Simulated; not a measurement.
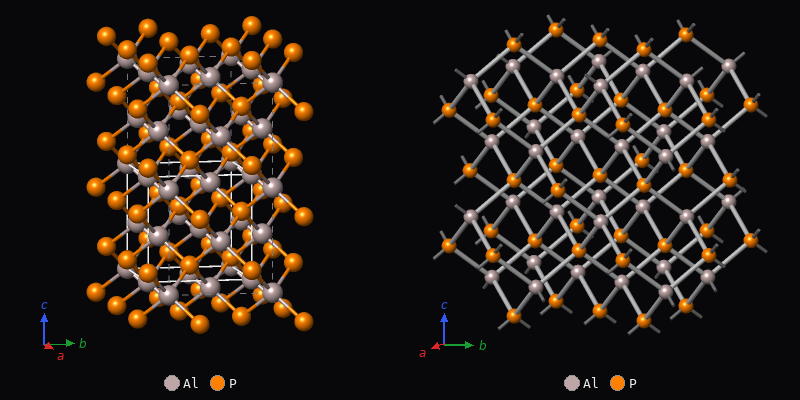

Left: the structure. Right: its underlying net. Nodes are coloured by element. Edges to nodes outside the piece are drawn as stubs.

AlP (space group F-43m, No. 216). Coordinates: the input geometry of an electronic-structure calculation (not necessarily at equilibrium); the starting structure was generated, so it need not be a known form of this composition.

Bonds are taken as Al–P below 2.7 Å; no other contact counts. Simplification: prune 0- and 1-connected atoms, fold 2-connected ones into links.

The result is a uninodal 4-connected, three-periodic net: Al and P are 4-connected nodes. It is the dia net, known from diamond, zinc blende and cristobalite. It is a single net, without interpenetration.

| node | links | point symbol | coordination sequence |
| --- | --- | --- | --- |
| Al and P | 4 | 6^6 | 4 12 24 42 64 92 124 162 |

Run time: a run of the calculation behind this (2 atoms in its input) took 28 s (wall time) on one NVIDIA H100 GPU, with 2 threads of AMD EPYC 7R13 (Zen 3). The host was shared, and the program was a development build.
